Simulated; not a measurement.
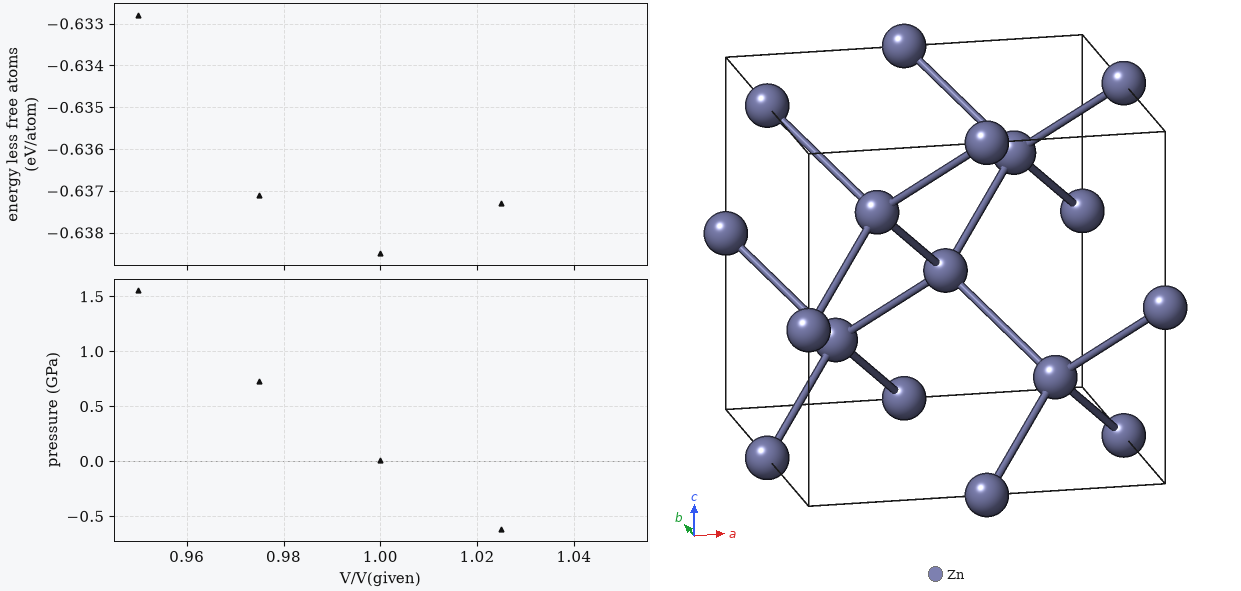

The figure shows the energy less free atoms and pressure against V/V(given) for Zn, space group Fd-3m (No. 227). The conventional cell is drawn beside the plot.

Cell as given: a = 4.114 Å, b = 4.114 Å, c = 4.114 Å, α = 60.00°, β = 60.00°, γ = 60.00°; 2 atoms.

How it was computed, with an electronic-structure code: periodic Kohn-Sham DFT of a crystal at fixed atoms, scaled to the stated factor times the given cell; pressure positive in compression, energy less spherical unpolarised free atoms. Level: PBE.

- method: all-electron LAPW
- relativity: scalar
- k mesh: 11×11×11
- occupations: Fermi–Dirac
- smearing width: 0.05 eV
- basis error target: 0.25 (meV/atom)
- nucleus: Gaussian

V(given) is 24.61 Å³/atom.

The point at V/V(given) 1.050 is left out of the plot. What does the calculation give there?

```json
{"V/V(given)": "1.050", "energy less free atoms (eV/atom)": "-0.6339", "pressure (GPa)": "-1.138"}
```

Time and hardware: 5 timed runs behind this (inputs of 2 atoms) needed 21 to 47 s of wall time each (median 21 s), on one thread of Arm Neoverse V1. The hosts were shared with other jobs. The program was a development build.
